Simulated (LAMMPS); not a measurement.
**Geometry relaxation, with input and output: Ge**

System: Ge (P6₃/mmc, 4 atoms in the cell).
Method: classical potential Ge.tersoff (style tersoff) (LAMMPS 22 Jul 2025 update 4).

The structure was built on a prototype by a generator. The geometry comes from this level: r2SCAN.

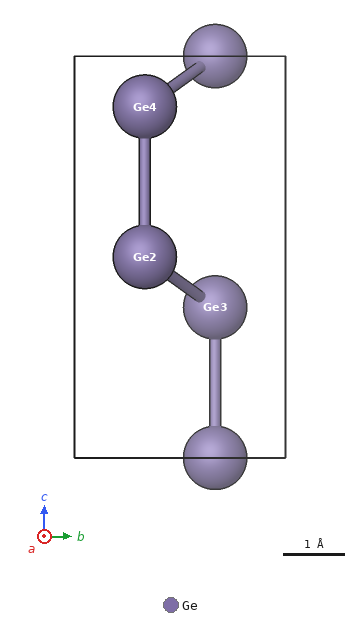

Fig. 1: The structure as given in the input (ball-and-stick view of the cell of the calculation, along the a axis; atoms are numbered from 1 in the order of the input). Near neighbours in the crystal (not all of them lie inside the picture): Ge has 4 Ge at 2.45 to 2.47 Å.

### Input
```
units metal
boundary p p p
atom_style atomic
read_data data.lmp
pair_style tersoff
pair_coeff * * Ge.tersoff Ge
thermo_style custom step pe press pxx pyy pzz pyz pxz pxy vol fmax
thermo_modify format float %.8f
dump 1 all custom 10 dump.lmp id type x y z fx fy fz
dump_modify 1 sort id format float %.8f
thermo 10
fix 1 all box/relax tri 0.0 vmax 0.001
min_style cg
minimize 0.0 1.0e-6 400 4000
minimize 0.0 1.0e-6 400 4000
unfix 1
undump 1
write_dump all custom end.lmp id type x y z modify sort id format float %.8f
run 0
```

### File data.lmp
```
crystal

4 atoms
1 atom types

0.0 3.99761521 xlo xhi
0.0 3.46203633 ylo yhi
0.0 6.59281952 zlo zhi
-1.99880760 0.00000000 0.00000000 xy xz yz

Masses

1 72.6300

Atoms

1 1 0.00000000 2.30802422 0.00243670
2 1 1.99880760 1.15401211 3.29884646
3 1 0.00000000 2.30802422 2.46987062
4 1 1.99880760 1.15401211 5.76628038
```

Run as:
```bash
lmp -in in.lmp -log none -nocite
```

### What the program printed
```
using 1 OpenMP thread(s) per MPI task
Reading data file ...
  triclinic box = (0 0 0) to (3.9976152 3.4620363 6.5928195) with tilt (-1.9988076 0 0)
WARNING: Triclinic box skew is large. LAMMPS will run inefficiently. (src/src/domain.cpp:221)
  1 by 1 by 1 MPI processor grid
  reading atoms ...
  4 atoms
  read_data CPU = 0.000 seconds
Neighbor list info ...
  max neighbors/atom: 2000, page size: 100000
  master list distance cutoff = 5.1
  ghost atom cutoff = 5.1
  binsize = 2.55, bins = 3 2 3
  1 neighbor lists, perpetual/occasional/extra = 1 0 0
  (1) pair tersoff, perpetual
      attributes: full, newton on
      pair build: full/bin/atomonly
      stencil: full/bin/3d
      bin: standard
Setting up cg style minimization ...
  Unit style    : metal
  Current step  : 0
WARNING: Energy due to 6 extra global DOFs will be included in minimizer energies
 (src/src/min.cpp:222)
Per MPI rank memory allocation (min/avg/max) = 4.2 | 4.2 | 4.2 Mbytes
   Step         PotEng         Press           Pxx            Pyy            Pzz            Pyz            Pxz            Pxy           Volume          Fmax
         0  -16.84118249 -47158.80137753 -42110.74772411 -42110.74949125 -57254.90691723 -0.00000000 0.00000000 -0.00178932 91.24389095 0.01237254
        10  -16.89623066 -30591.08980594 -26899.47838154 -26920.14991385 -37953.64112244 -0.00000000 -0.00000000 3387.15099513 89.02905826 0.02741672
        20  -16.92552437 -12444.06087418 -10584.14491446 -10614.36091342 -16133.67679465 0.00000000 0.00000000 5243.20337852 86.91382797 0.04527339
        30  -16.93203033 73.45648040 81.24958608 88.34792784 50.77192728 0.00000000 -0.00000000 178.30940270 85.60069944 0.00226876
        39  -16.93203186 -0.00404467 -0.00856545 -0.00443556 0.00086701 0.00000000 -0.00000000 -0.00321894 85.60808509 0.00000023
Loop time of 0.000600332 on 1 procs for 39 steps with 4 atoms

99.9% CPU use with 1 MPI tasks x 1 OpenMP threads

Minimization stats:
  Stopping criterion = force tolerance
  Energy initial, next-to-last, final =
     -16.8411824926088  -16.9320318614158  -16.9320318614163
  Force two-norm initial, final = 4.7048195 7.3035448e-07
  Force max component initial, final = 3.2606648 4.6596741e-07
  Final line search alpha, max atom move = 1 4.6596741e-07
  Iterations, force evaluations = 39 49

MPI task timing breakdown:
Section |  min time  |  avg time  |  max time  |%varavg| %total
---------------------------------------------------------------
Pair    | 0.00030484 | 0.00030484 | 0.00030484 |   0.0 | 50.78
Neigh   | 0          | 0          | 0          |   0.0 |  0.00
Comm    | 2.9469e-05 | 2.9469e-05 | 2.9469e-05 |   0.0 |  4.91
Output  | 6.1614e-05 | 6.1614e-05 | 6.1614e-05 |   0.0 | 10.26
Modify  | 0          | 0          | 0          |   0.0 |  0.00
Other   |            | 0.0002044  |            |       | 34.05

Nlocal:              4 ave           4 max           4 min
Histogram: 1 0 0 0 0 0 0 0 0 0
Nghost:            156 ave         156 max         156 min
Histogram: 1 0 0 0 0 0 0 0 0 0
Neighs:              0 ave           0 max           0 min
Histogram: 1 0 0 0 0 0 0 0 0 0
FullNghs:          104 ave         104 max         104 min
Histogram: 1 0 0 0 0 0 0 0 0 0

Total # of neighbors = 104
Ave neighs/atom = 26
Neighbor list builds = 0
Dangerous builds = 0
Setting up cg style minimization ...
  Unit style    : metal
  Current step  : 39
WARNING: Energy due to 6 extra global DOFs will be included in minimizer energies
 (src/src/min.cpp:222)
Per MPI rank memory allocation (min/avg/max) = 5.451 | 5.451 | 5.451 Mbytes
   Step         PotEng         Press           Pxx            Pyy            Pzz            Pyz            Pxz            Pxy           Volume          Fmax
        39  -16.93203186 -0.00404467 -0.00856545 -0.00443556 0.00086701 0.00000000 0.00000000 -0.00321894 85.60808509 0.00000023
        40  -16.93203186 0.00261106 0.00428837 0.00270922 0.00083559 0.00000000 -0.00000000 0.00166656 85.60808442 0.00000017
Loop time of 5.111e-05 on 1 procs for 1 steps with 4 atoms

101.7% CPU use with 1 MPI tasks x 1 OpenMP threads

Minimization stats:
  Stopping criterion = force tolerance
  Energy initial, next-to-last, final =
     -16.9320318614163  -16.9320318614163  -16.9320318614164
  Force two-norm initial, final = 7.2258953e-07 4.6110743e-07
  Force max component initial, final = 4.5767213e-07 2.2913762e-07
  Final line search alpha, max atom move = 1 2.2913762e-07
  Iterations, force evaluations = 1 2

MPI task timing breakdown:
Section |  min time  |  avg time  |  max time  |%varavg| %total
---------------------------------------------------------------
Pair    | 1.7611e-05 | 1.7611e-05 | 1.7611e-05 |   0.0 | 34.46
Neigh   | 0          | 0          | 0          |   0.0 |  0.00
Comm    | 1.955e-06  | 1.955e-06  | 1.955e-06  |   0.0 |  3.83
Output  | 0          | 0          | 0          |   0.0 |  0.00
Modify  | 0          | 0          | 0          |   0.0 |  0.00
Other   |            | 3.154e-05  |            |       | 61.72

Nlocal:              4 ave           4 max           4 min
Histogram: 1 0 0 0 0 0 0 0 0 0
Nghost:            156 ave         156 max         156 min
Histogram: 1 0 0 0 0 0 0 0 0 0
Neighs:              0 ave           0 max           0 min
Histogram: 1 0 0 0 0 0 0 0 0 0
FullNghs:          104 ave         104 max         104 min
Histogram: 1 0 0 0 0 0 0 0 0 0

Total # of neighbors = 104
Ave neighs/atom = 26
Neighbor list builds = 0
Dangerous builds = 0
WARNING: No fixes with time integration, atoms won't move
Setting up Verlet run ...
  Unit style    : metal
  Current step  : 40
  Time step     : 0.001
Per MPI rank memory allocation (min/avg/max) = 3.075 | 3.075 | 3.075 Mbytes
   Step         PotEng         Press           Pxx            Pyy            Pzz            Pyz            Pxz            Pxy           Volume          Fmax
        40  -16.93203186 0.00261106 0.00428837 0.00270922 0.00083560 0.00000000 -0.00000000 0.00166656 85.60808442 0.00000017
Loop time of 1.026e-06 on 1 procs for 0 steps with 4 atoms

97.5% CPU use with 1 MPI tasks x 1 OpenMP threads

MPI task timing breakdown:
Section |  min time  |  avg time  |  max time  |%varavg| %total
---------------------------------------------------------------
Pair    | 0          | 0          | 0          |   0.0 |  0.00
Neigh   | 0          | 0          | 0          |   0.0 |  0.00
Comm    | 0          | 0          | 0          |   0.0 |  0.00
Output  | 0          | 0          | 0          |   0.0 |  0.00
Modify  | 0          | 0          | 0          |   0.0 |  0.00
Other   |            | 1.026e-06  |            |       |100.00

Nlocal:              4 ave           4 max           4 min
Histogram: 1 0 0 0 0 0 0 0 0 0
Nghost:            156 ave         156 max         156 min
Histogram: 1 0 0 0 0 0 0 0 0 0
Neighs:              0 ave           0 max           0 min
Histogram: 1 0 0 0 0 0 0 0 0 0
FullNghs:          104 ave         104 max         104 min
Histogram: 1 0 0 0 0 0 0 0 0 0

Total # of neighbors = 104
Ave neighs/atom = 26
Neighbor list builds = 0
Dangerous builds = 0
```

### Trajectory as extended XYZ (Å, eV, eV/Å), 6 frames, from step=0 to step=40
```
4
Lattice="3.9976 0.0000 0.0000 -1.9988 3.4620 0.0000 0.0000 0.0000 6.5928" Properties=species:S:1:pos:R:3:forces:R:3 step=0 energy=-16.84118 pressure_GPa=-4.72
Ge    0.0000    2.3080    0.0024    0.0000   0.0000  -0.0124
Ge    1.9988    1.1540    3.2988    0.0000   0.0000  -0.0124
Ge    0.0000    2.3080    2.4699    0.0000   0.0000   0.0124
Ge    1.9988    1.1540    5.7663    0.0000   0.0000   0.0124
4
Lattice="3.9687 0.0000 0.0000 -1.9972 3.4370 0.0000 0.0000 0.0000 6.5269" Properties=species:S:1:pos:R:3:forces:R:3 step=10 energy=-16.89623 pressure_GPa=-3.06
Ge    0.0059    2.3038    0.0353    0.0188  -0.0001  -0.0274
Ge    1.9945    1.1582    3.2988   -0.0188   0.0001  -0.0274
Ge    0.0059    2.3038    2.4782    0.0188  -0.0001   0.0274
Ge    1.9945    1.1582    5.7417   -0.0188   0.0001   0.0274
4
Lattice="3.9412 0.0000 0.0000 -1.9894 3.4132 0.0000 0.0000 0.0000 6.4610" Properties=species:S:1:pos:R:3:forces:R:3 step=20 energy=-16.92552 pressure_GPa=-1.24
Ge    0.0159    2.2999    0.0680    0.0258  -0.0003  -0.0453
Ge    1.9924    1.1622    3.2985   -0.0258   0.0003  -0.0453
Ge    0.0159    2.2999    2.4867    0.0258  -0.0003   0.0453
Ge    1.9924    1.1622    5.7172   -0.0258   0.0003   0.0453
4
Lattice="3.9263 0.0000 0.0000 -1.9638 3.4002 0.0000 0.0000 0.0000 6.4119" Properties=species:S:1:pos:R:3:forces:R:3 step=30 energy=-16.93203 pressure_GPa=0.01
Ge    0.0353    2.2977    0.0905   -0.0008   0.0000  -0.0023
Ge    1.9985    1.1643    3.2965    0.0008   0.0000  -0.0023
Ge    0.0353    2.2977    2.4949   -0.0008   0.0000   0.0023
Ge    1.9985    1.1643    5.7008    0.0008   0.0000   0.0023
4
Lattice="3.9264 0.0000 0.0000 -1.9632 3.4004 0.0000 0.0000 0.0000 6.4119" Properties=species:S:1:pos:R:3:forces:R:3 step=39 energy=-16.93203 pressure_GPa=-0.00
Ge    0.0356    2.2978    0.0905    0.0000   0.0000   0.0000
Ge    1.9988    1.1643    3.2964    0.0000   0.0000   0.0000
Ge    0.0356    2.2978    2.4949    0.0000   0.0000   0.0000
Ge    1.9988    1.1643    5.7009    0.0000   0.0000   0.0000
4
Lattice="3.9264 0.0000 0.0000 -1.9632 3.4004 0.0000 0.0000 0.0000 6.4119" Properties=species:S:1:pos:R:3:forces:R:3 step=40 energy=-16.93203 pressure_GPa=0.00
Ge    0.0356    2.2978    6.5023    0.0000   0.0000   0.0000
Ge    1.9988    1.1643    3.2964    0.0000   0.0000   0.0000
Ge    0.0356    2.2978    2.4949    0.0000   0.0000   0.0000
Ge    1.9988    1.1643    5.7009    0.0000   0.0000   0.0000
```

### Key numbers

| quantity | value |
| --- | --- |
| outcome | converged |
| space group (tolerance 0.01 Å) | P6₃/mmc (194) |
| potential energy | −16.9320 eV |
| pressure | 0.00 GPa |
| final volume | 85.61 Å³ |
| final cell | a = 3.926 Å, b = 3.926 Å, c = 6.412 Å, α = 90.00°, β = 90.00°, γ = 120.00° |
| hardware | 1 thread of Arm Neoverse V2, 24 GiB of memory available, shared host |
| peak memory | 0.029 GiB |

Cost: the LAMMPS run behind this (4 atoms in its input) took 0.14 s of wall time on one thread of Arm Neoverse V2. The machine was shared with other jobs, which can slow a run.
